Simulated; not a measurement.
```
Al Ta
1.0
     0.00150    0.00027    9.49308
     2.78946   -4.83064    0.00032
     8.52655    4.92196    0.00156
Al Ta
24 8
Direct
  0.75590 0.99999 0.33483
  0.75590 0.49999 0.83483
  0.24435 0.99994 0.33477
  0.24435 0.49994 0.83477
  0.74718 0.75143 0.07956
  0.74718 0.25143 0.57956
  0.25300 0.75140 0.07959
  0.25300 0.25140 0.57959
  0.74716 0.24837 0.07959
  0.74716 0.74837 0.57959
  0.25302 0.24834 0.07960
  0.25302 0.74834 0.57960
  0.00003 0.75220 0.41916
  0.00003 0.25220 0.91916
  0.50004 0.75347 0.42135
  0.50004 0.25347 0.92135
  0.00004 0.24768 0.41915
  0.00004 0.74768 0.91915
  0.50000 0.24624 0.42139
  0.50000 0.74624 0.92139
  0.50013 0.99979 0.17471
  0.50013 0.49979 0.67471
  0.00008 0.49990 0.16029
  0.00008 0.99990 0.66029
  0.76019 0.50002 0.32891
  0.76019 0.00002 0.82891
  0.23981 0.49995 0.32894
  0.23981 0.99995 0.82894
  0.00008 0.99983 0.16911
  0.00008 0.49983 0.66911
  0.50005 0.49978 0.17553
  0.50005 0.99978 0.67553
```

Space group Amm2; a generated structure, not necessarily the stable one.

All numbers below come from an electronic-structure code, DFT PBE, scalar-relativistic, plane waves, PAW.

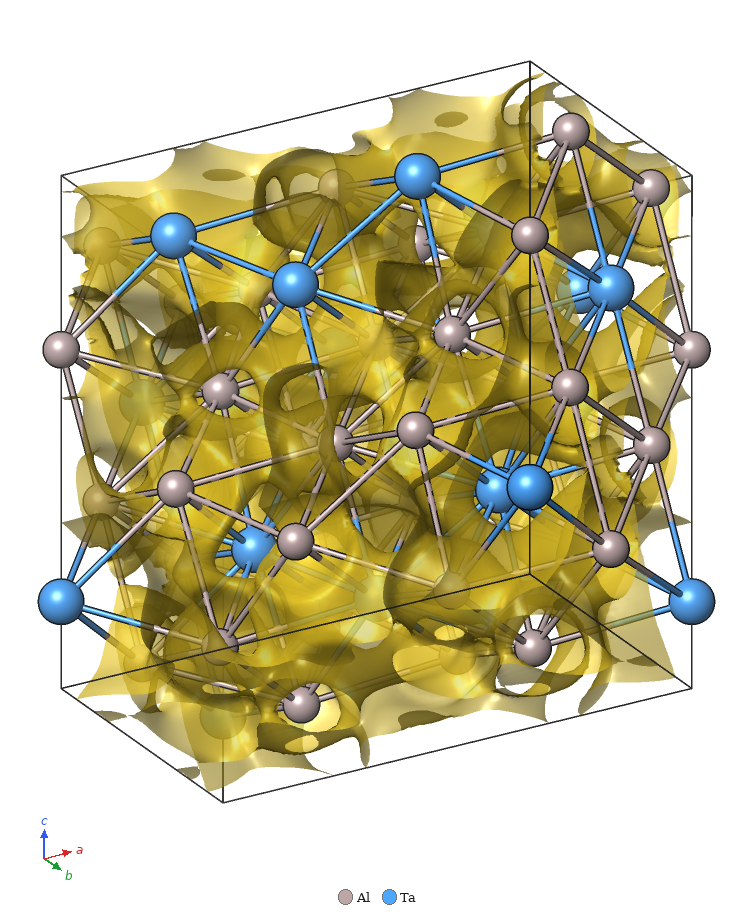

TaAl$_{3}$. Isosurface of the electron localisation function at 0.55 (yellow), seen at an oblique angle. Only the valence region is drawn (cores and ρ < 0.01 e/Å³ removed). Sticks mark near contacts.

**Where are the electrons localised?**

The ELF exceeds this value in one network that runs through the whole crystal, counted in one cell of 32 atoms. Any copies at cell faces, edges or corners count once.

Values along the shortest contacts:
Al–Al (2.75 Å): the ELF peaks at about 0.70 between the atoms. Ta–Al (2.79 Å): the ELF is about 0.40 at the midpoint.

**Metal or insulator at this level of theory?**

It has no gap at the Fermi level at this level of theory.

Run time: the PBE single point behind this (16 atoms in its input) took 57 s on 4 threads of Arm Neoverse V1, with a peak memory of 1.2 GiB. The command was `dft run input.yaml --threads 4 --pin off --max-ram 9216MiB --backend cpu --events-out ev --progress --plain --runs-dir out`. The host was shared, so the time is rough. The program was a development build.
